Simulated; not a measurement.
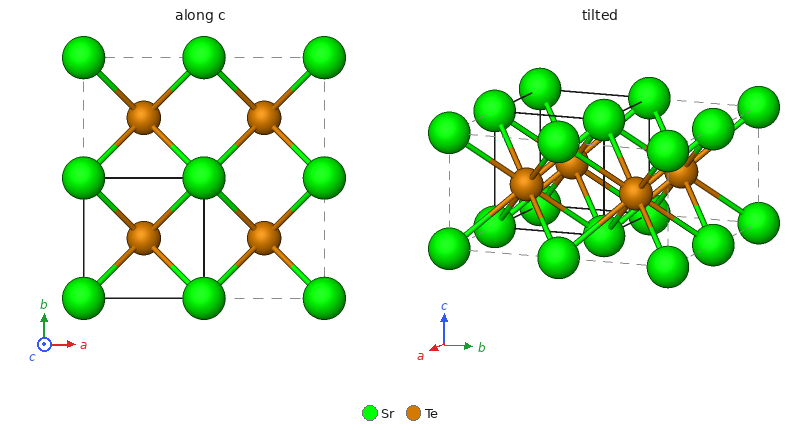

The crystal in a ball-and-stick representation, seen along the c axis and slightly off an axis. The picture spans 2×2×1 cells, one conventional unit cell being drawn with solid lines.

SrTe, space group Pm-3m (No. 221), a = 4.04 Å, b = 4.04 Å, c = 4.04 Å, α = 90.00°, β = 90.00°, γ = 90.00°.

Results below were computed with an electronic-structure code, DFT, r2SCAN, plane waves, PAW; the settings were a 500 eV plane-wave basis, a 6×6×6 k-point mesh, no spin polarisation.

Question: Is the electronic structure metallic or gapped?

Answer: A semiconductor at this level, with a gap of 0.87 eV, direct.

Question: Give the pressure and its sign.

Answer: The computed pressure is 1.0 GPa (compressed: it would expand).

The cell started as a structure type filled with these elements by a generator (whether the compound takes this form wasn't checked). The cell was then strained or its atoms displaced on purpose. The program was used for an electronic-structure calculation on it.

Timing: the r2SCAN single point behind this (2 atoms in its input) took 0.8 s of wall time on 4 threads (processor not recorded). The command was `dft run input.yaml --threads 4 --pin off --max-ram 3686MiB --backend cpu --events-out ev --progress --plain --runs-dir out`. The program was a development build.
